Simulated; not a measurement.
AgCl

Input

```
crystal:
  lattice:
    - [4.4745449669, 0.0, 0.0]
    - [-2.2372724834, 3.8750696117, 0.0]
    - [0.0, 0.0, 5.7889515629]
  atoms:
    - { symbol: Ag, position: [0.3333333333, 0.6666666667, -0.0622203148] }
    - { symbol: Ag, position: [0.6666666667, 0.3333333333, 0.4377796852] }
    - { symbol: Cl, position: [0.3333333333, 0.6666666667, 0.4372203148] }
    - { symbol: Cl, position: [0.6666666667, 0.3333333333, 0.9372203148] }
kpoints:
  mp_grid: { grid: [6, 6, 4] }
  band_path:
    path:
      - [0.0, 0.0, 0.0]
      - [0.5, 0.0, 0.0]
      - [0.3333333333, 0.3333333333, 0.0]
      - [0.0, 0.0, 0.5]
      - [0.5, 0.0, 0.5]
      - [0.3333333333, 0.3333333333, 0.5]
    npoints: 1
hamiltonian:
  xc: pbe
scf:
  occupations: { method: fermi_dirac, width: 0.02 }
  n_extra_bands: 5
output:
  forces: true
  stress: true
  eigenvalues: true
  write_density: true
  write_potential: true
  elf: true
  volumetric_format: npy
```

Run with:

```sh
dft run input.yaml --threads 4 --pin off --max-ram 4608MiB --backend cpu --events-out ev --progress --plain --runs-dir out
```

Below, planes, directions and counts refer to the conventional cell (a = 4.47 Å, b = 4.47 Å, c = 5.79 Å, α = 90.00°, β = 90.00°, γ = 120.00°).

Space group P6₃/mmc (the run itself found P63mc); started from the wurtzite prototype, which need not be the ambient phase; changed on purpose from its base cell (epitaxial xy strain -1.0%).

All numbers below come from an electronic-structure code, DFT, PBE, plane waves, PAW.

Core electrons are frozen (PAW), and the valence fields are smoothed inside the atomic spheres.

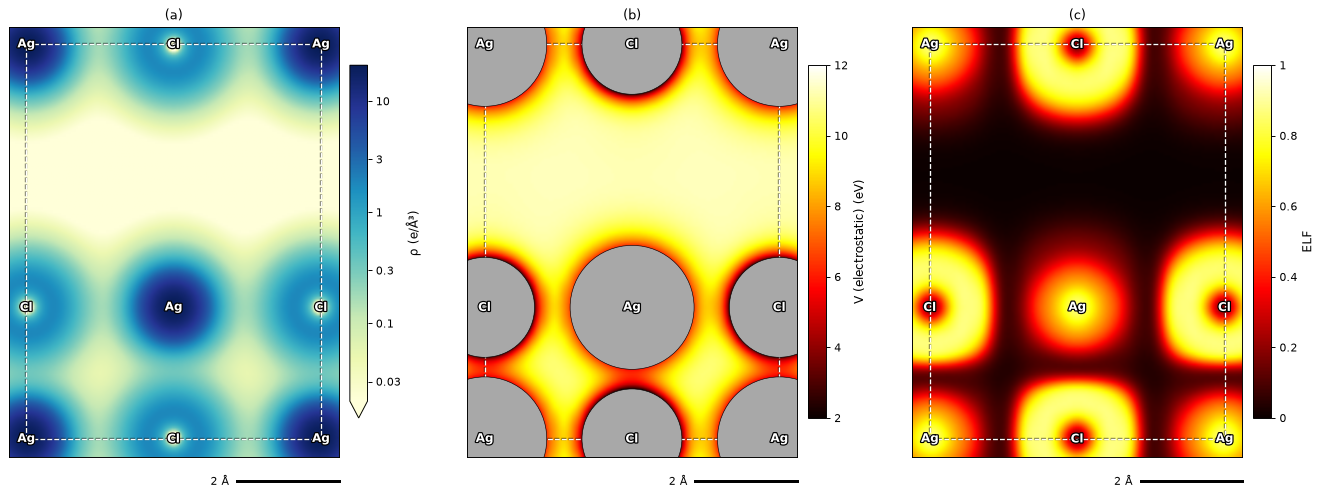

Figure 1. (a) valence charge density (pseudo); (b) electrostatic potential (local pseudopotential plus Hartree) felt by an electron; (c) electron localisation function on the (110) plane of the conventional cell. Grey discs cover the atomic cores in the potential map.

What does the map show?

- Atoms in the plane: Ag and Cl.
- Ag–Cl (2.58 Å): ρ is about 0.34 e/Å³ halfway; the ELF peaks at about 0.85 in the valence shell of Cl, 0.7 Å from its nucleus, and drops to about 0.10 between the two atoms (no localised pair shows between them).
- Ag–Cl (2.90 Å): ρ is about 0.18 e/Å³ halfway; the ELF is about 0.10 at the midpoint (no localised pair shows between them).
- Between the atoms the lowest density in this plane is 0.004 e/Å³.
- The features right at Ag lie inside the PAW spheres, where the map follows smoothed inner orbitals and isn't to be read closely.
- Outside the cores the potential energy rises away from the atoms and is highest about 2.8 Å from the nearest atoms; its zero is arbitrary.

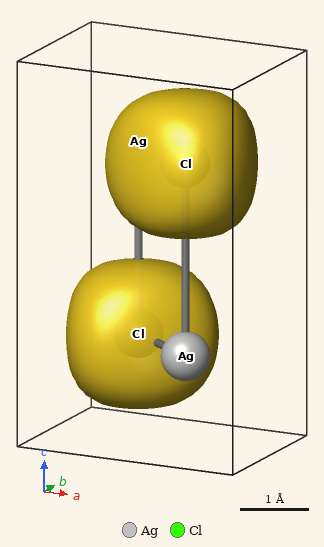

Figure 2. Isosurface of the ELF at 0.65 (yellow), seen slightly off an axis. Only the valence region is drawn (cores and ρ < 0.01 e/Å³ removed). Sticks mark near contacts.

Where are the electrons localised?

The ELF exceeds this value in two regions wrapped around Cl (the valence shell of each), counted in one cell of 4 atoms. Regions shared between cells count once.


 Ag–Cl (2.89 Å): the ELF is about 0.10 at the midpoint (no shared electron pair shows on this line).

Metal or insulator at this level of theory?

It is gapped, with a Kohn–Sham gap of 1.3 eV on the k-point mesh, an upper bound to the gap of this method.

Cost: the PBE single point behind this (4 atoms in its input) took 1.9 s of wall time on 4 threads of Arm Neoverse V2, with a peak memory of 0.38 GiB. The host was shared, so the time is rough. The program was a development build.
